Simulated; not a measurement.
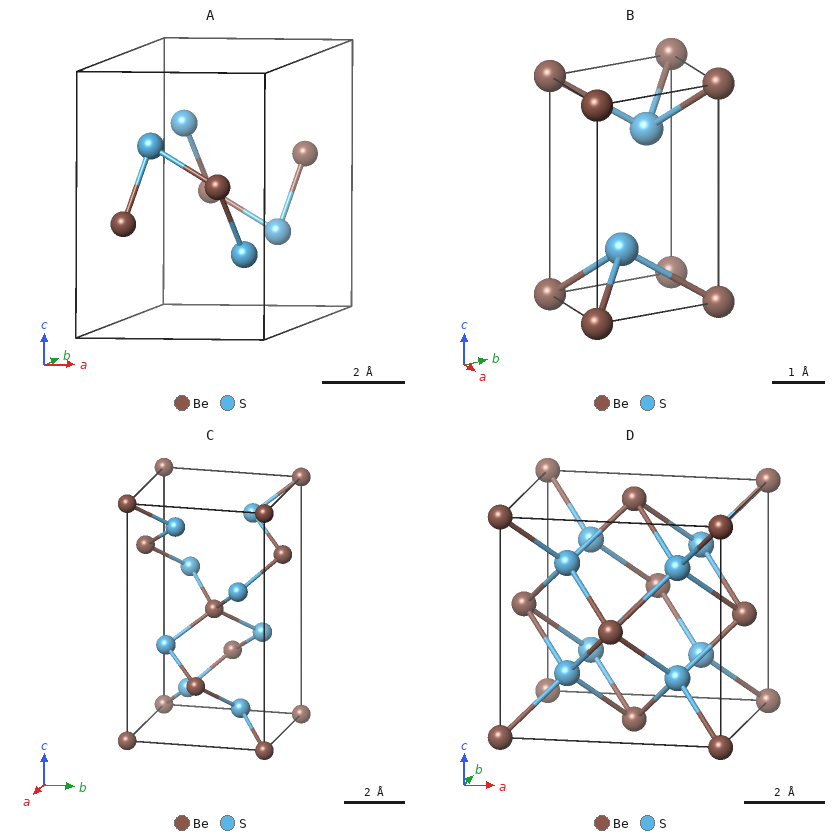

Four structures of BeS$_{2}$, each relaxed to rest (conventional cells in solid outline, small ones repeated, each panel with its own scale). Method: DFT PBE, scalar-relativistic, plane waves, PAW, without spin polarisation.

Name the structure in each panel.

Answer. A: 6 atoms a cell on a primitive triclinic lattice, P-1; B: cadmium iodide (CdI₂, 1T) type, P-3m1; C: 12 atoms a cell on a body-centred tetragonal lattice, I-42d; D: fluorite (CaF₂ type), Fm-3m.

Which of these is lowest in energy, and how far above it do the others lie?

Answer. A, then C (+423 meV/atom), B (+438 meV/atom) and D (+752 meV/atom), energies at zero smearing.

Collect the results in a table.

Answer.
| panel | structure | E − E(lowest) (meV/atom) | volume (Å³/atom) | gap (eV) |
| --- | --- | --- | --- | --- |
| A | P-1 | 0 | 26.0 | 2.24 |
| C | I-42d | 423 | 15.7 | metal |
| B | P-3m1 | 438 | 14.2 | metal |
| D | Fm-3m | 752 | 15.3 | metal |

Some of these may be structure types tried for this composition rather than known phases, and the most stable form need not be among them. Gaps are taken on the k-mesh, the band path or extra points of each run.

Cost: 4 timed runs behind this (PBE cell relaxation; inputs of 3 to 6 atoms) took 11 to 92 s of wall time each, on one thread of Arm Neoverse V1 or Intel Xeon Platinum 8375C (Ice Lake). Launch command: `dft run input.yaml --threads 1 --pin off --max-ram 2560MiB --backend cpu --events-out ev --progress --plain --runs-dir out`. The hosts were shared with other jobs. The program was a development build.
